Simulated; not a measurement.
## Single-point calculation of Mg$_{2}$O

- system: Mg$_{2}$O (P6/mmm, 3 atoms in the cell)
- method: DFT PBE, scalar-relativistic, plane waves, PAW, spin-polarised

The structure was made by swapping elements on the sites of another compound; it need not be a known phase. It belongs to a series of runs on one base structure; here: TbCd2 type (P6/mmm, No. 191). Figures and captions count atoms from 1; the log counts them from 0 in places.

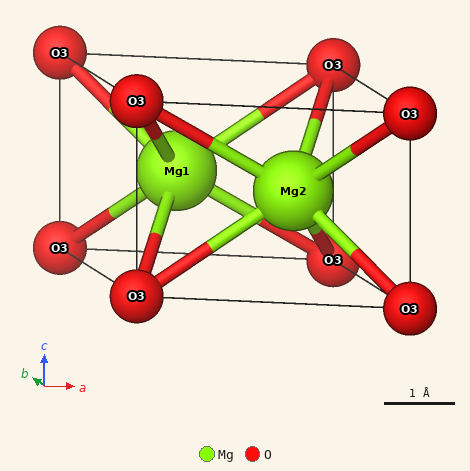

The input geometry (ball-and-stick view of the cell of the calculation, seen slightly off an axis; atoms are numbered from 1 in the order of the input).

Summary:

| quantity | value |
| --- | --- |
| outcome | converged |
| space group (tolerance 0.01 Å) | P6/mmm (191) |
| electrons treated | 26 |
| free energy | −4411.1384 eV |
| Fermi energy | 8.636 eV |
| gap on the k-point mesh | none (metallic) |
| net moment of the cell | 0.00 μB |
| integrated absolute moment | 0.00 μB |
| pressure | 15.09 GPa |
| largest force (length of the vector) | under 0.001 eV/Å |
| hardware | 1 thread of Intel Xeon @ 2.90GHz (Ice Lake), 192 GiB of memory available, shared host |
| wall time | 4.5 s |
| peak memory | 0.35 GiB |

The program warns: starting moments were lost or changed.

The input:
```yaml
crystal:
  lattice:
    - [4.0848572951, 0.0, 0.0]
    - [-2.0424286476, 3.5375901885, 0.0]
    - [0.0, 0.0, 2.8731423849]
  atoms:
    - { symbol: Mg, position: [0.3333333333, 0.6666666667, 0.5] }
    - { symbol: Mg, position: [0.6666666667, 0.3333333333, 0.5] }
    - { symbol: O, position: [0.0, 0.0, 0.0], spin: 1.0 }
basis:
  ecutwfc: 420
kpoints:
  mp_grid: { grid: [6, 6, 6] }
hamiltonian:
  xc: pbe
scf:
  occupations: { method: gaussian, width: 0.1 }
  lower_state_search: "off"
output:
  forces: true
  stress: true
  eigenvalues: true
  populations: true
magnetization:
  spin_polarized: true
```

Command:
```bash
dft run input.yaml --threads 1 --pin off --max-ram 2560MiB --backend cpu --events-out ev --progress --plain --runs-dir out
```

Log:
```
Engine: dft, x86_64-unknown-linux-gnu
Pseudopotentials: kind: paw
Pseudopotential: Mg, paw, valence charge 10, recommended cutoff 420 eV (normal), Mg.paw
Pseudopotential: O, paw, valence charge 6, recommended cutoff 420 eV (normal), O.paw
Functional definition: PBE
  parameter kappa = 0.804
  parameter beta = 0.06672455060314922
  exchange = pbe_x(kappa = kappa, mu = beta*pi^2/3)
  correlation = pbe_c(beta = beta)
Crystal: 3 atoms, lattice volume = 41.518 Å³
Basis set: ecut = 420 eV, 825 PW (Γ), exchange–correlation on 60×60×40 points (8 copies of the dense FFT grid, shifted against one another)
Bands: 18, of which v1, the nominal top of the filled ones, is band 13 counted from 1 (12 counted from 0)
Symmetry: 24 space group operations
Space group: P6/mmm (ITA 191), of the structure as read, at distance tolerance 3.5e-5 Å
Magnetic group: BNS 191.233 (UNI 1463), of the structure as read, at distance tolerance 3.5e-5 Å
k-points: 28 of 216
Non-local potential: Mg, projectors of the file, l = 0: 3, l = 1: 2, l = 2: 1
Non-local potential: O, projectors of the file, l = 0: 2, l = 1: 2, l = 2: 1
PAW form: soft (Blöchl's): semilocal exchange-correlation on the pseudo side does not see the compensation charge
PAW one-centre angular grid: Mg, 110 points (default); XC on 64 Gauss nodes
PAW one-centre angular grid: O, 110 points (default); XC on 64 Gauss nodes
Initial density: superposition of atomic densities (chi_scale 0.1, normalization cell, long waves kept (reshape's long-wave potential 0.02 eV rms))
Starting moments: Σ|m| = 1 μB on 1 of 3 sites
Initial wavefunctions: pseudopotential atomic-orbital guess
Functional: x = pbe(κ = 0.804, μ = 0.2195149727645171), c = pbe(β = 0.06672455060314922)
SCF iter   1: F=—  HF=-4413.282426 eV  |F-HF|=—  |Δ(HF+E_count)|=         —  Δρ=1.07e-1 (↑1.07e-1 ↓7.25e-2)  dr2=1.56e1  dr2_m=1.29e-1  M=0.635 μB ∫|m|=0.652 μB  β_m=0.30  ethr=3.10e-3  ⟨swp⟩=5.1  Hψ=5057  notcnv=0
preconditioner: auto → none  [metal: Δε(μ)=0.057 eV  Ē_g=9.740 eV  σ=0.100 eV  W_gap=0.31  n_scr=8 (ndim 8)  ℏωp=18.2 eV  f_vac=0.000  D(μ)=1.33/eV (n_scr^D=8)  sad-step TF]
SCF iter   2: F=—  HF=-4411.061769 eV  |F-HF|=—  |Δ(HF+E_count)|=    2.22e0  Δρ=3.12e-2 (↑3.12e-2 ↓2.50e-2)  dr2=4.24e-1  dr2_m=1.85e-1  M=0.379 μB ∫|m|=0.448 μB  β_m=0.30  ethr=3.10e-3  ⟨swp⟩=2.8  Hψ=2133  notcnv=0  defer=25
SCF iter   3: F=—  HF=-4411.043119 eV  |F-HF|=—  |Δ(HF+E_count)|=   1.87e-2  Δρ=2.24e-2 (↑1.76e-2 ↓2.24e-2)  dr2=9.66e-2  dr2_m=1.15e-1  M=0.379 μB ∫|m|=0.429 μB  β_m=0.30  ethr=1.63e-3  ⟨swp⟩=2.0  Hψ=1640  notcnv=0  defer=36
SCF iter   4: F=—  HF=-4411.071925 eV  |F-HF|=—  |Δ(HF+E_count)|=   2.88e-2  Δρ=1.45e-2 (↑1.45e-2 ↓1.45e-2)  dr2=1.45e-3  dr2_m=7.92e-2  M=0.352 μB ∫|m|=0.393 μB  β_m=0.30  ethr=3.72e-4  ⟨swp⟩=2.0  Hψ=1772  notcnv=0  defer=37
SCF iter   5: F=—  HF=-4411.091727 eV  |F-HF|=—  |Δ(HF+E_count)|=   1.98e-2  Δρ=1.22e-2 (↑1.22e-2 ↓1.19e-2)  dr2=7.64e-4  dr2_m=5.48e-2  M=0.320 μB ∫|m|=0.357 μB  β_m=0.30  ethr=5.57e-6  ⟨swp⟩=2.0  Hψ=1755  notcnv=0  defer=37
SCF iter   6: F=—  HF=-4411.105526 eV  |F-HF|=—  |Δ(HF+E_count)|=   1.38e-2  Δρ=1.04e-2 (↑1.04e-2 ↓9.98e-3)  dr2=6.06e-5  dr2_m=3.93e-2  M=0.288 μB ∫|m|=0.321 μB  β_m=0.30  ethr=2.94e-6  ⟨swp⟩=2.0  Hψ=1733  notcnv=0  defer=36
Mixer restart at iter 6: flushing history
spin-set hold released at iteration 6 (site moments contracting): the magnetisation degrees of freedom join the quasi-Newton model from the next iteration; the mixer history was flushed
SCF iter   7: F=—  HF=-4411.113991 eV  |F-HF|=—  |Δ(HF+E_count)|=   8.47e-3  Δρ=8.76e-3 (↑8.71e-3 ↓8.76e-3)  dr2=4.05e-5  dr2_m=2.90e-2  M=0.257 μB ∫|m|=0.288 μB  β_m=0.37  ethr=2.33e-7  ⟨swp⟩=2.6  Hψ=1443  notcnv=0  defer=35
SCF iter   8: F=—  HF=-4411.133384 eV  |F-HF|=—  |Δ(HF+E_count)|=   1.94e-2  Δρ=6.44e-3 (↑6.44e-3 ↓2.47e-3)  dr2=7.51e-3  dr2_m=7.42e-3  M=0.151 μB ∫|m|=0.168 μB  β_m=0.47  ethr=1.56e-7  ⟨swp⟩=3.7  Hψ=1948  notcnv=0  defer=33
SCF iter   9: F=—  HF=-4411.136410 eV  |F-HF|=—  |Δ(HF+E_count)|=   3.03e-3  Δρ=1.73e-3 (↑1.73e-3 ↓1.68e-3)  dr2=5.24e-4  dr2_m=9.70e-4  M=0.084 μB ∫|m|=0.089 μB  β_m=0.61  ethr=1.56e-7  ⟨swp⟩=3.4  Hψ=2122  notcnv=0  defer=33
SCF iter  10: F=—  HF=-4411.137608 eV  |F-HF|=—  |Δ(HF+E_count)|=   1.20e-3  Δρ=8.68e-4 (↑8.51e-4 ↓8.68e-4)  dr2=1.40e-5  dr2_m=2.78e-4  M=0.075 μB ∫|m|=0.079 μB  β_m=0.80  ethr=1.56e-7  ⟨swp⟩=2.8  Hψ=1910  notcnv=0  defer=26
SCF iter  11: F=—  HF=-4411.138262 eV  |F-HF|=—  |Δ(HF+E_count)|=   6.55e-4  Δρ=3.36e-4 (↑2.99e-4 ↓3.36e-4)  dr2=8.57e-7  dr2_m=3.82e-5  M=0.039 μB ∫|m|=0.040 μB  β_m=0.90  ethr=5.37e-8  ⟨swp⟩=3.1  Hψ=1924  notcnv=0  defer=26
SCF iter  12: F=—  HF=-4411.138375 eV  |F-HF|=—  |Δ(HF+E_count)|=   1.13e-4  Δρ=9.60e-5 (↑8.51e-5 ↓9.60e-5)  dr2=9.07e-7  dr2_m=2.97e-6  M=0.013 μB ∫|m|=0.013 μB  β_m=0.95  ethr=3.30e-9  ⟨swp⟩=3.0  Hψ=2055  notcnv=0  defer=26
SCF iter  13: F=—  HF=-4411.138391 eV  |F-HF|=—  |Δ(HF+E_count)|=   1.65e-5  Δρ=2.04e-5 (↑2.04e-5 ↓1.78e-5)  dr2=5.55e-8  dr2_m=1.15e-7  M=-0.000 μB ∫|m|=0.001 μB  β_m=0.94  ethr=3.85e-10  ⟨swp⟩=6.0  Hψ=5472  notcnv=0
iter 14 did not close the SCF: its close was put off for a magnetic moment that had not settled (scf_convergence_deferred on its scf_iter line)
SCF iter  14: F=-4411.138392 eV  HF=-4411.138392 eV  |F-HF|=2.79e-8  |Δ(HF+E_count)|=   3.82e-7  Δρ=8.01e-6 (↑5.64e-6 ↓8.01e-6)  dr2=8.84e-9  dr2_m=1.55e-8  M=-0.000 μB ∫|m|=0.000 μB  β_m=0.97  ethr=2.14e-10  ⟨swp⟩=5.1  Hψ=3928  notcnv=0
iter 15 did not close the SCF: its close was put off for a magnetic moment that had not settled (scf_convergence_deferred on its scf_iter line)
SCF iter  15: F=-4411.138392 eV  HF=-4411.138392 eV  |F-HF|=1.98e-9  |Δ(HF+E_count)|=   5.92e-8  Δρ=2.61e-6 (↑2.61e-6 ↓1.14e-6)  dr2=1.11e-9  dr2_m=1.22e-9  M=0.000 μB ∫|m|=0.000 μB  β_m=0.99  ethr=3.40e-11  ⟨swp⟩=2.0  Hψ=3231  notcnv=0
iter 16 did not close the SCF: its close was put off for a magnetic moment that had not settled (scf_convergence_deferred on its scf_iter line)
SCF iter  16: F=-4411.138392 eV  HF=-4411.138392 eV  |F-HF|=3.79e-10  |Δ(HF+E_count)|=   4.66e-9  Δρ=1.41e-6 (↑1.21e-6 ↓1.41e-6)  dr2=1.17e-10  dr2_m=6.23e-10  M=0.000 μB ∫|m|=0.000 μB  β_m=0.88  ethr=4.26e-12  ⟨swp⟩=1.7  Hψ=2869  notcnv=0
iter 17 did not close the SCF: its close was put off for a magnetic moment that had not settled (scf_convergence_deferred on its scf_iter line)
SCF iter  17: F=-4411.138392 eV  HF=-4411.138392 eV  |F-HF|=5.82e-11  |Δ(HF+E_count)|=   1.55e-9  Δρ=3.27e-7 (↑2.63e-7 ↓3.27e-7)  dr2=1.52e-11  dr2_m=2.86e-11  M=0.000 μB ∫|m|=0.000 μB  β_m=0.94  ethr=1.00e-12  ⟨swp⟩=1.0  Hψ=3041  notcnv=0
SCF iter  18: F=-4411.138392 eV  HF=-4411.138392 eV  |F-HF|=9.09e-13  |Δ(HF+E_count)|=  1.19e-10  Δρ=6.21e-8 (↑6.21e-8 ↓2.96e-8)  dr2=7.67e-13  dr2_m=7.03e-13  M=-0.000 μB ∫|m|=0.000 μB  ethr=1.00e-12  ⟨swp⟩=1.0  Hψ=2435  notcnv=0
WARN: the starting moments were not kept: the SCF closed with an absolute magnetisation of 3.5e-6 μB, where they sum to 1 μB in size (1 site). That is at most 0.1 of that sum. Measured as dr2_m measures the in/out step, that magnetisation stands 4.1e-12 eV from none, at or under the dr2_threshold of 1.0e-7 eV: it is no larger than a step whose dr2_m would equal this threshold. The system may hold no moment; this SCF shows only that its start led to no more than that. To try another start: raise the starting moments (crystal.atoms[].spin, magnetization.per_species, magnetization.initial_magnetization, or on a non-collinear deck that types none of these the spinor_matrix: blocks that start its atoms; where the total moment is fixed, keep their sum and leave initial_magnetization as it is; typed ones take the place of any that the run laid by itself, positive ones on a crystal's lanthanoids without a Hubbard term where scf.initial_density.shell_occupations: [] is typed) or, if the notice of its spin-set hold's release reads "site moments contracting" or "site moments show no strong build", lengthen the hold (scf.mixing.spin_hold: { on: { confirm: 4 } }). Each may lead to a state that holds a moment. A second SCF, from the converged charge density, with the starting moments and any scf.initial_density.shell_occupations laid on it anew, would have followed, and was not run: the deck does not ask for one (magnetization.retry_lost_moments is false, the default). To let it run, set magnetization.retry_lost_moments: true and run the deck again, where that key's refused combinations let it; where memory then withholds it, that run's warning says so.
SCF 1 converged in 18 iterations: F = -4411.138392 eV  dr2 = 7.67e-13
  greatest PAW one-centre occupation: 1.000 electrons in one spin orbital (limit 2), on the Mg atom at site 1 (counted from 0), in its partial waves of l = 0
```

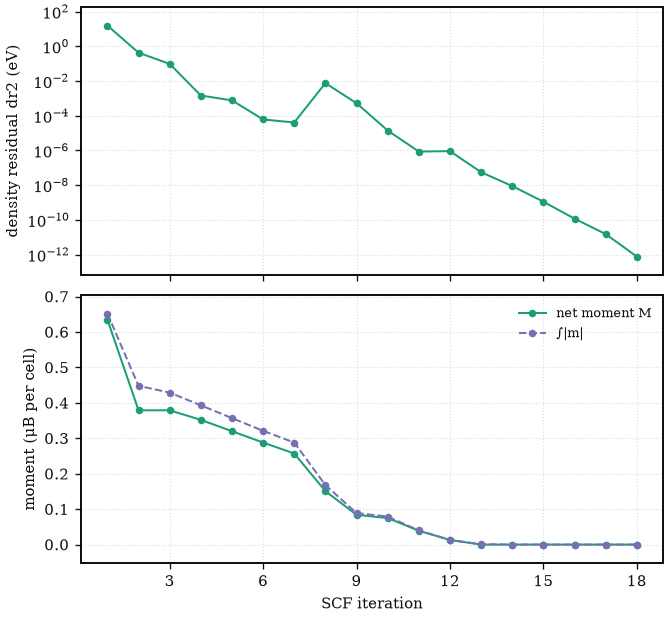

Convergence of the self-consistent field: density residual dr2 and magnetic moment against the SCF iteration. The residual comes down, with one marked jump up, by a factor of about 200, at step 8. The net moment goes from 0.6 to 0.0 μB per cell, and ∫|m| falls to zero.

```
SCF converged after 18 iterations
Magnetization: -0.0000 μB (13.0000 up, 13.0000 down)
Absolute magnetization: 0.0000 μB (∫|ρ↑−ρ↓|, with the PAW one-centre terms)
Spin contamination: 0.0000 ħ² per cell (⟨S²⟩ above its minimum at these occupations)
Per-site moments (μB) at R_I (Å): [(-4.5299240850762487e-7, 0.9728373018224833), (-4.5299240848841554e-7, 0.9728373018224833), (-1.448986862163086e-6, 1.1391093578568154)]
Free energy (F): -4411.138392 eV
Harris-Foulkes:  -4411.138392 eV  (|F-HF|=9.09e-13)
Internal energy: -4411.129123 eV  (E = F + TS)
E sigma→0 (E₀):  -4411.133757 eV
Entropy (-TS):   -0.009269 eV (-3.090 meV/atom)
Fermi energy:    8.636363 eV
--- Per-component energies (eV) ---
  E_band       = -676.830868
  E_kinetic    = 324.429482
  E_local      = -3269.656489  (includes V_loc(G=0)·N_el)
  E_nonlocal   = 241.702580
  E_hartree    = 1142.945812
  E_xc         = -132.078058
  E_vxc        = -169.415659  (∫ρ·V_xc dr)
  E_paw        = -741.412307  (= ΣΔE_a)
  E_vpaw       = -89.784637  (= ΣTr[D̂ρ^β])
  E_aug_tail   = 0.002244  (compensation charges beyond the density's cutoff)
  E_ewald      = -1977.062388
  E_smearing   = -0.009269  (= −TS)
  E_closure    = -0.000000  (closes the sum)
  Σ components = -4411.138392   (vs F -4411.138392, Δ=0.00e0)
--- Forces (eV/Å), atoms counted from 1 ---
  atom   1  Mg     0.00000000    -0.00000000     0.00000000
  atom   2  Mg    -0.00000000     0.00000000     0.00000000
  atom   3  O      0.00000000     0.00000000     0.00000000
  max |Σ_I F_I| component: 5.55e-17 eV/Å
--- Stress (GPa, compression-positive) ---
       18.842996      -0.000000       0.000000
       -0.000000      18.842996       0.000000
        0.000000       0.000000       7.593105
  P = ⅓ Tr σ = 15.0930 GPa (150.930 kbar)
--- Band table (eV; the first three rows and the last of 56) ---
  k-point 0 ↑: bands = ["-68.5680", "-68.4969", "-35.4351", "-35.4351", "-35.2317", "-35.2122", "-35.2122", "-35.1781", "-9.5688", "2.9225", "4.5870", "4.5870", "6.7050", "10.4187", "10.4187", "13.3183", "15.7438", "16.7735"]
  k-point 1 ↑: bands = ["-68.5669", "-68.4960", "-35.4336", "-35.4336", "-35.2458", "-35.2112", "-35.2112", "-35.1898", "-9.4347", "3.0398", "4.7668", "4.7668", "6.2674", "10.8405", "10.8405", "13.7439", "13.8940", "16.4493"]
  k-point 2 ↑: bands = ["-68.5647", "-68.4940", "-35.4304", "-35.4304", "-35.2739", "-35.2130", "-35.2093", "-35.2093", "-9.1477", "2.8807", "5.1634", "5.1634", "6.2840", "11.1257", "12.1088", "12.1088", "14.7934", "15.6733"]
  k-point 27 ↓: bands = ["-68.5283", "-68.5283", "-35.4576", "-35.3195", "-35.3195", "-35.2561", "-35.2561", "-35.1804", "-8.9079", "3.7266", "4.2677", "4.2677", "8.7702", "8.7702", "11.0337", "11.0337", "13.4071", "14.0581"]
--- Löwdin populations: 3 sites ---
  site symbol       q [e]    m [muB]
     0     Mg      9.1632    -0.0000
     1     Mg      9.1632    -0.0000
     2      O      7.1738    -0.0000
  spilling = 0.019223 (of n_electrons = 26.000000)
```

File populations.tsv:
```
# site	symbol	l	j	q_up	q_dn
# orbitals = lowdin
# n_electrons = 26.000000
# spilling = 0.019223
0	Mg	0_2S	-	0.997618	0.997618
0	Mg	0_3S	-	0.584152	0.584153
0	Mg	1_2P	-	2.999840	2.999840
1	Mg	0_2S	-	0.997618	0.997618
1	Mg	0_3S	-	0.584152	0.584153
1	Mg	1_2P	-	2.999840	2.999840
2	O	0_2S	-	0.995816	0.995816
2	O	1_2P	-	2.591067	2.591068
```

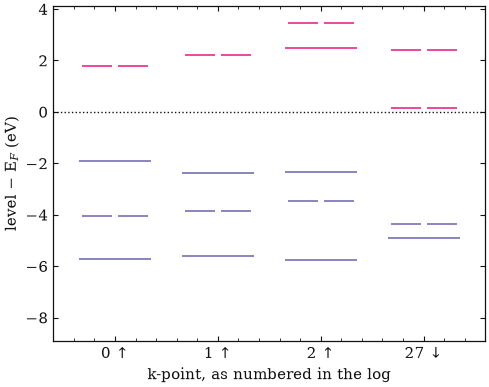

Kohn–Sham levels near the Fermi level (dotted) at the few k-points that the log prints; levels within 0.02 eV of each other stand side by side. The system is metallic on the full mesh.
